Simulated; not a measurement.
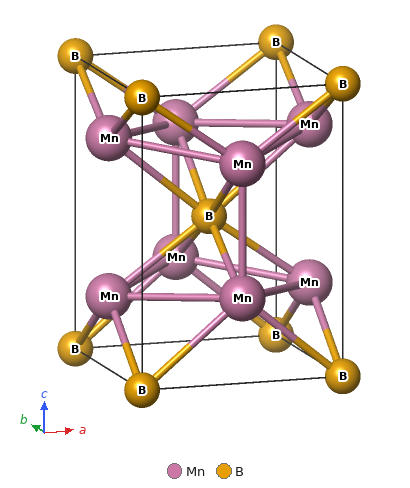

The image is a ball-and-stick drawing of a crystal, viewed slightly off an axis. The wireframe shows the conventional unit cell. Cell: a = 3.48 Å, b = 3.48 Å, c = 4.93 Å, α = 90.00°, β = 90.00°, γ = 90.00°.

The model was built from a structure type filled with these elements by a generator (whether the compound takes this form wasn't checked). The cell was then strained or its atoms displaced on purpose. The program was used for an electronic-structure calculation on it.

Question: Describe the crystal.

Answer: The material is Mn2B. The lattice is body-centred orthorhombic and the space group Imm2 (No. 44). In the cell are 4 Mn, 2 B, which makes 2 formula units. Numbers of contacts at bonding distance: Mn 9 and B 8. Some metal-metal contacts may not be counted.

All computed values are from DFT PBEsol, scalar-relativistic, plane waves, PAW. Settings: E_cut = 420 eV, k-points about 0.18 Å⁻¹ apart, Gaussian smearing of 0.05 eV, collinear spins.

Question: Which atoms carry magnetic moments in this run, and how do they order?

Answer: The state reached is ferromagnetic. Sizes: Mn 1.5 to 1.6 μB; net moment 3.3 μB in the run's cell of 3 atoms.

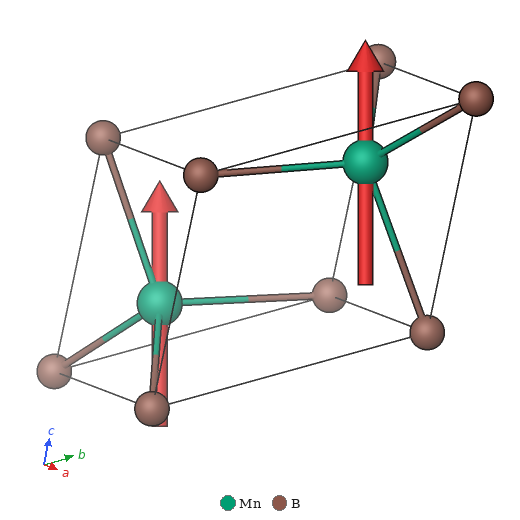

Site moments above 0.25 μB as arrows, small induced ones on non-metal atoms left out (red along the largest or up, blue against, purple across). The run's cell of 3 atoms is drawn, so axes and origin can differ from the first picture.

Question: Classify it as metallic or gapped, with the value.

Answer: No gap: in this calculation bands cross the Fermi level.

Question: Is this the relaxed geometry?

Answer: No. The largest force is 2.31 eV/Å, on Mn. The pressure is 2.2 GPa, so the cell would expand. The stress isn't hydrostatic: its largest component is 7.3 GPa in size.

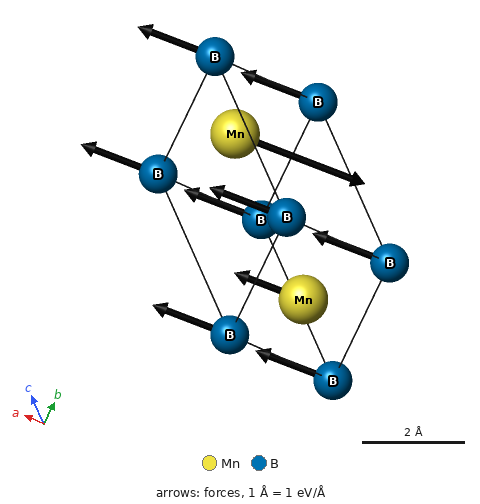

The forces as arrows. The run's cell of 3 atoms is drawn, so axes and origin can differ from the first picture.

The PBEsol single point behind this (3 atoms in its input) took 30 s (wall time) on 4 threads (processor not recorded). Launch command: `dft run input.yaml --threads 4 --pin off --max-ram 4096MiB --backend cpu --events-out ev --progress --plain --runs-dir out`. The program was a development build.
